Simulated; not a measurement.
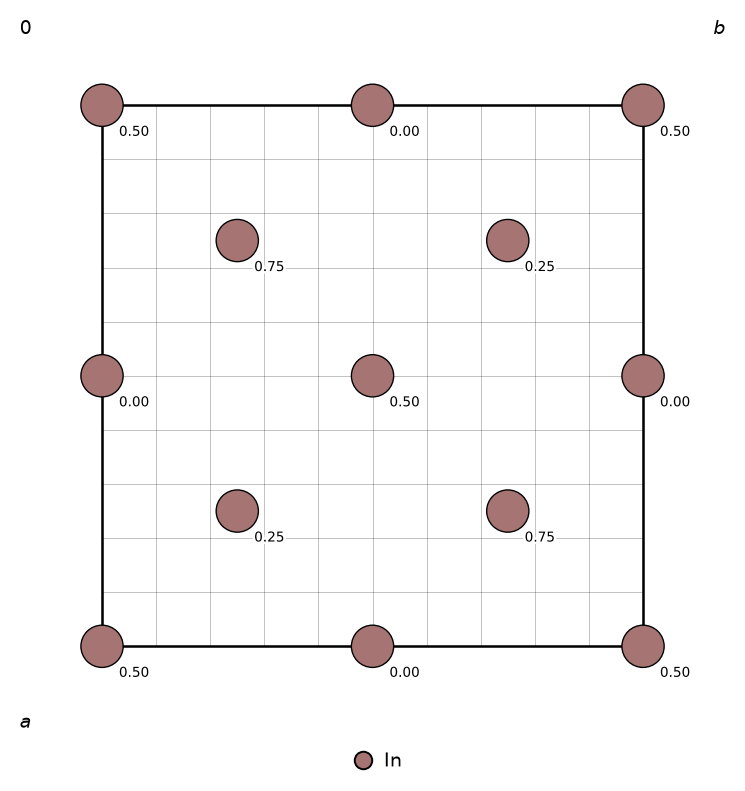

Plan of a unit cell projected along c (a down the page, b across); the numbers are heights as fractions of c, and atoms on the cell's edges are repeated. The grid marks tenths of a and b. Source: the input geometry of an electronic-structure calculation (not necessarily at equilibrium); the starting structure was generated, so it need not be a known form of this composition. The drawing is computed from the coordinates (standard cell, symmetry found to 0.002 Å).

a = 6.995 Å, b = 6.995 Å, c = 6.995 Å, α = 90.00°, β = 90.00°, γ = 90.00°.

Q: What does the cell contain?

A: 8 In: In, Z = 8.

Q: Give the fractional coordinates of all atoms, to two places.

A:
```json
{"atom": "In", "x": "0.75", "y": "0.75", "z": "0.75"}
{"atom": "In", "x": "0.00", "y": "0.50", "z": "0.00"}
{"atom": "In", "x": "0.75", "y": "0.25", "z": "0.25"}
{"atom": "In", "x": "0.00", "y": "0.00", "z": "0.50"}
{"atom": "In", "x": "0.25", "y": "0.75", "z": "0.25"}
{"atom": "In", "x": "0.50", "y": "0.50", "z": "0.50"}
{"atom": "In", "x": "0.25", "y": "0.25", "z": "0.75"}
{"atom": "In", "x": "0.50", "y": "0.00", "z": "0.00"}
```

Cost: the calculation behind this (2 atoms in its input) took 4.5 s (wall time) on 2 threads (processor not recorded). The program was a development build.
